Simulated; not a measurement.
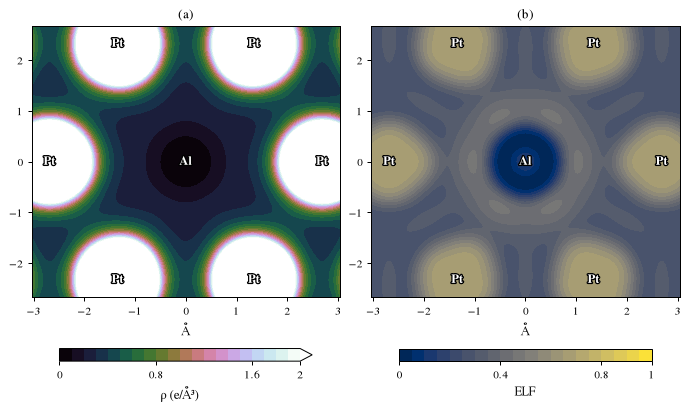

The picture shows: AlPt3. (a) valence pseudo-density; (b) ELF on the (111) plane of the conventional cell.

Space group Pm-3m; a generated structure, not necessarily the stable one; changed on purpose from its base cell (volume × 0.91); computed pressure about 27 GPa in this cell; computed without spin polarisation.

Level of theory: DFT PBE, scalar-relativistic, plane waves, PAW.

### What do the fields say about this system?

Atoms in the plane: Al and Pt. Al–Pt (2.69 Å): ρ is about 0.35 e/Å³ halfway; the ELF is about 0.40 at the midpoint. Pt–Pt (2.69 Å): ρ is about 0.45 e/Å³ halfway; the ELF is about 0.30 at the midpoint: no localised pair shows between them. Between the atoms the lowest density in this plane is 0.22 e/Å³. The features right at Pt lie inside the PAW spheres, where the map follows smoothed inner orbitals and isn't to be read closely.

### Metal or insulator at this level of theory?

It is metallic or semimetallic at this level of theory: no gap opens.

The PBE single point behind this (4 atoms in its input) took 3.8 s of wall time on one thread of Intel Xeon 6975P-C (Granite Rapids), with a peak memory of 0.42 GiB. The host was shared, and the program was a development build.
